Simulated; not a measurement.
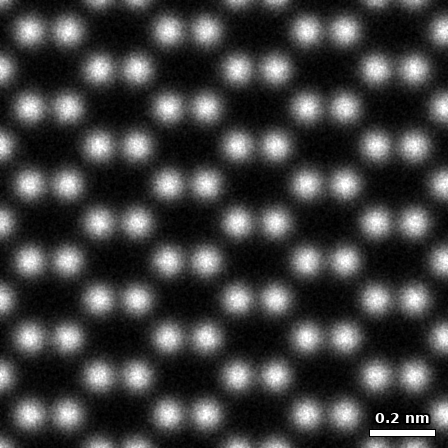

Dark-field STEM-like image of Ni (C2/c, No. 15) along [001]. Simulated incoherent Z contrast: every atom adds Z^1.7 spread by a probe of 0.72 Å full width; channelling and multiple scattering are left out. The probe carries 25 % of its weight in a tail 2.5 times as wide. Shot noise was added. Structure used: the input geometry of a calculation; the starting structure was generated, so it need not be a known form of this composition.

> Interpret the image.

The columns repeat on a centred rectangular net of 2.40 × 4.33 Å (plane group c2mm). All columns are alike (Ni). The shortest distance between visible columns is 1.20 Å in projection. Along the beam the structure repeats every 4.26 Å (by the cell; the image doesn't show it).

The run behind this (2 atoms in its input) took 5.1 min (wall time) on one thread of Intel Xeon Platinum 8259CL (Skylake/Cascade Lake). The host was shared, so the time is rough. The program was a development build.
